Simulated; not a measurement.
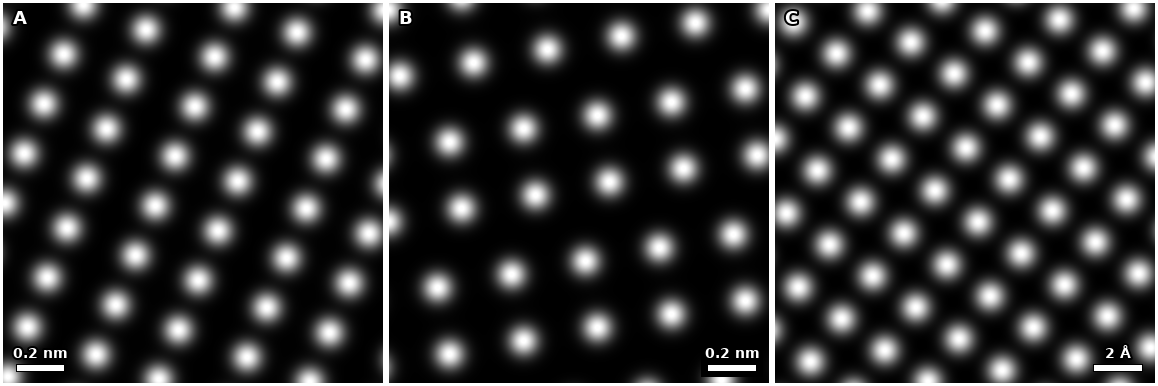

Three views of Te (Fmmm, No. 69) along different zone axes. Simulated incoherent Z contrast: every atom adds Z^1.7 spread by a probe of 1.03 Å full width; channelling and multiple scattering are left out. The probe carries 15 % of its weight in a tail 2.5 times as wide. Structure: the end point of a relaxation with DFT PBE, scalar-relativistic, plane waves, PAW; the starting structure was generated, so it need not be a known form of this composition.

```xyz
8
Lattice="4.5742 0.0000 0.0000 0.0000 4.6187 0.0000 0.0000 0.0000 12.2204" Properties=species:S:1:pos:R:3 pbc="T T T"
Te    2.2871    0.0000    7.5702
Te    0.0000    0.0000   10.7605
Te    2.2871    2.3093    1.4599
Te    0.0000    2.3093    4.6503
Te    0.0000    0.0000    1.4599
Te    2.2871    0.0000    4.6503
Te    0.0000    2.3093    7.5702
Te    2.2871    2.3093   10.7605
```

Match the panels to the zone axes [001], [100] and [110].

A is [100]: projected cell 2.31 × 6.11 Å, 90°. B is [110]: projected cell 3.25 × 6.32 Å, 105°, plane group c2mm. C is [001]: projected cell 2.29 × 2.31 Å, 90°.

Run time: the PBE cell relaxation behind this (2 atoms in its input) took 8 min (wall time) on one thread (processor not recorded). The program was a development build.
